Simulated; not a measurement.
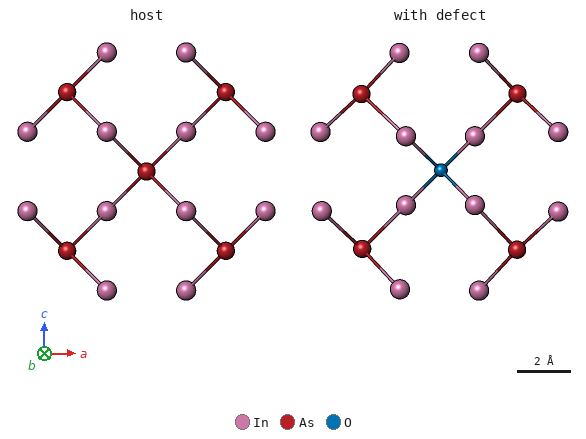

Left: perfect InAs. Right: the same region with one point defect, after relaxing the atoms in a supercell of 64 sites. The picture is a ball-and-stick view of the atoms within 5.4 Å of one point, in a slice 4.2 Å thick across the line of sight, seen along the b axis.

Computed with an electronic-structure code, DFT, PBEsol, PAW, plane waves. Settings: plane-wave cutoff 420 eV; k-point mesh 1 × 1 × 1; mesh shifted by (0.25, 0.25, 0.25); no spin polarisation. Fermi-Dirac smearing of 0.01 eV. A uniform background neutralises the charged cell. The axes drawn are those of the host's conventional cell.

What kind of defect was made?

An arsenic atom is replaced by oxygen.

The charge state of the cell is −1.

How does the lattice respond?

In the host the As atom has 4 In at 2.64 Å; the O atom ends with 4 In at 2.25 to 2.30 Å. Of the host's atoms, an indium atom moves furthest from its site, by 0.37 Å. The O atom itself moves about 0.10 Å from where it was put, the exact value depending on how a shift of the host is counted.

Limits of the set-up: the cell is charged, on a uniform background, and energies carry no finite-size correction.

Time and hardware: the PBEsol relaxation behind this (64 atoms in its input) took 12 s (wall time) on one NVIDIA GB300 GPU, with 8 threads of Arm Neoverse V2. The command was `dft run in.yaml --threads 8 --pin off --max-ram 118750MiB --runs-dir r --events-out ev --progress --plain --backend cuda --devices 0,`. The machine was shared with other jobs. The program was a development build.
